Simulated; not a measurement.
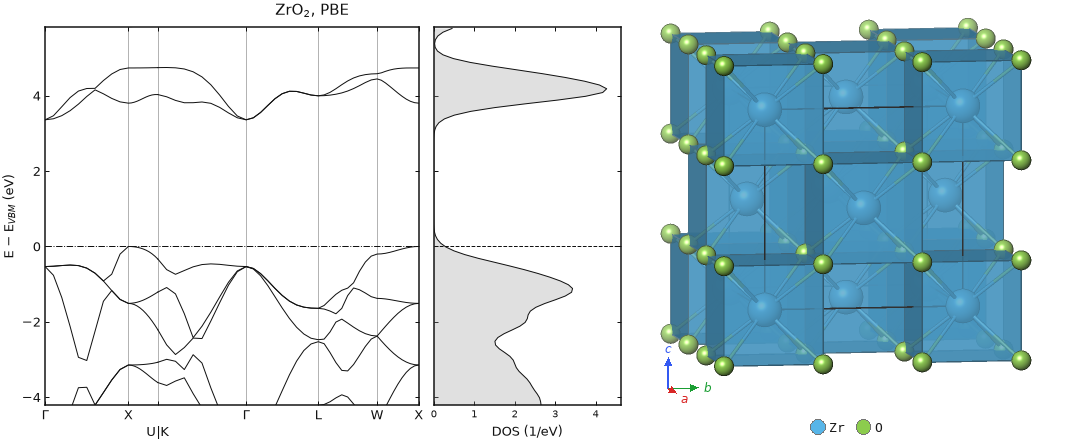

Band structure and density of states, beside the structure. Energies are counted from the top of the valence band. The DOS curve is built from the levels of the k mesh with Gaussians 0.55 eV wide, which also blur the band edges; ripples of that width can come from the mesh.

The material is fluorite-type ZrO$_{2}$, space group Fm-3m (No. 225), 3 atoms in the primitive cell, relaxed with r2SCAN; cubic a = 5.089 Å.

Method: PBE, built-in PAW set, no spin polarisation, no spin-orbit coupling, 8×8×8 k mesh, 420 eV cutoff, Fermi-Dirac smearing of 0.02 eV.

### Is there a gap? Give its size, its kind and where the band edges lie.

The bands leave a gap. The gap along this path is 3.36 eV and indirect, from the valence-band top at X to the conduction-band bottom at Γ; the smallest direct gap is 3.80 eV, at X.

### What are the direct gaps at X, W and L?

The direct gaps are 3.80 eV at X, 4.65 eV at W and 5.64 eV at L.

LDA, GGA and most meta-GGA functionals understate gaps. The cell is at 4 GPa in this functional. The usual form of ZrO2 is monoclinic (baddeleyite).

Timing: the PBE band structure behind this (3 atoms in its input) took 0.91 s of wall time on 2 threads of AMD EPYC 7R13 (Zen 3), with a peak memory of 0.43 GiB. Command: `dft run input.yaml --threads 2 --pin off --max-ram 29491MiB --backend cpu --events-out ev --progress --plain --runs-dir out`. The host was shared with other jobs. The program was a development build.
